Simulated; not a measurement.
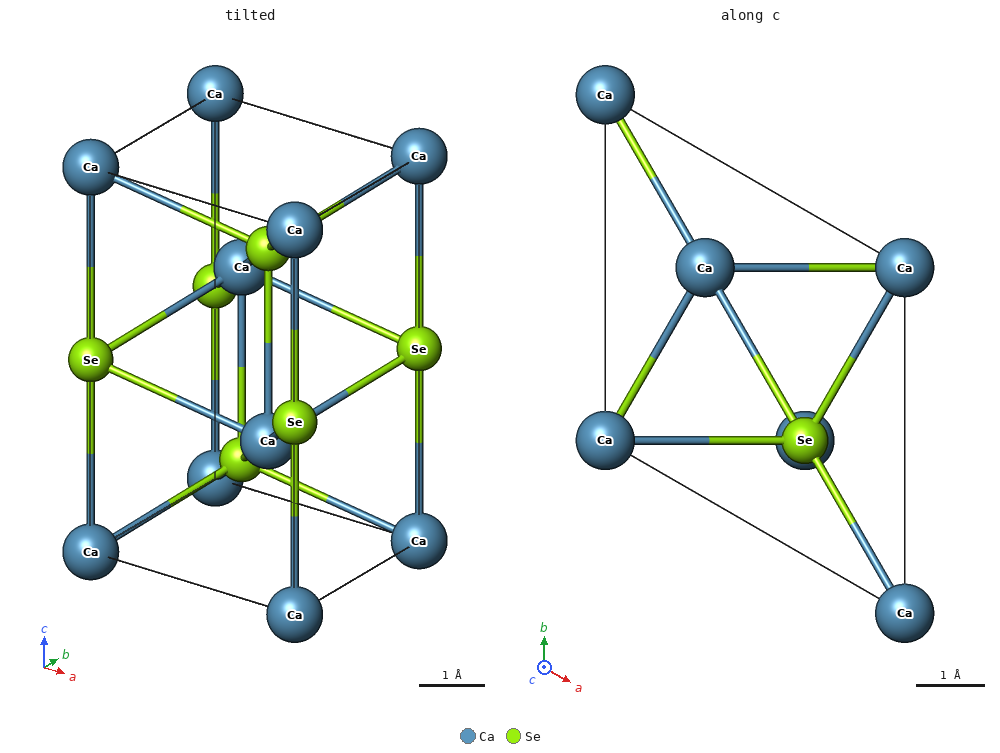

The figure gives a ball-and-stick picture of the atoms, viewed slightly off an axis and along the c axis. One conventional unit cell is framed, with atoms on its boundary repeated.

CaSe, space group R-3m (No. 166), a = 5.140 Å, b = 5.140 Å, c = 6.140 Å, α = 90.00°, β = 90.00°, γ = 120.00°. Provenance: a structure type filled with these elements by a generator (whether the compound takes this form wasn't checked). The cell was then strained or its atoms displaced on purpose. It went into a calculation with the program.

This one geometry was computed with an electronic-structure code (DFT, plane waves, PAW) at three levels of theory: HSE06, PBE and r2SCAN. It was relaxed with r2SCAN and then strained.

How does the band gap change with the level of theory?

Answer. PBE: a gap of 0.74 eV, direct; r2SCAN: a gap of 1.20 eV, direct; HSE06: a gap of 1.51 eV, direct.

Collect the results in a table.

Answer.
| level | cutoff (eV) | k-mesh of the run's cell | gap (eV) | pressure (GPa) |
| --- | --- | --- | --- | --- |
| HSE06 | 420 | 6×6×6 | 1.51 | 1.6 |
| PBE | 420 | 8×8×8 | 0.74 | 2.1 |
| r2SCAN | 500 | 8×8×8 | 1.20 | 1.4 |

Gaps are taken on the k-mesh or band path of each run.

Wall time of the runs with 2 atoms in the input: PBE single point, 0.69 s; r2SCAN single point, 1.3 s; HSE06 single point, 20 s. They ran on 4 threads of Intel Xeon 6975P-C (Granite Rapids). This isn't a like-for-like benchmark. The hosts were shared, so the times are rough. The program was a development build.
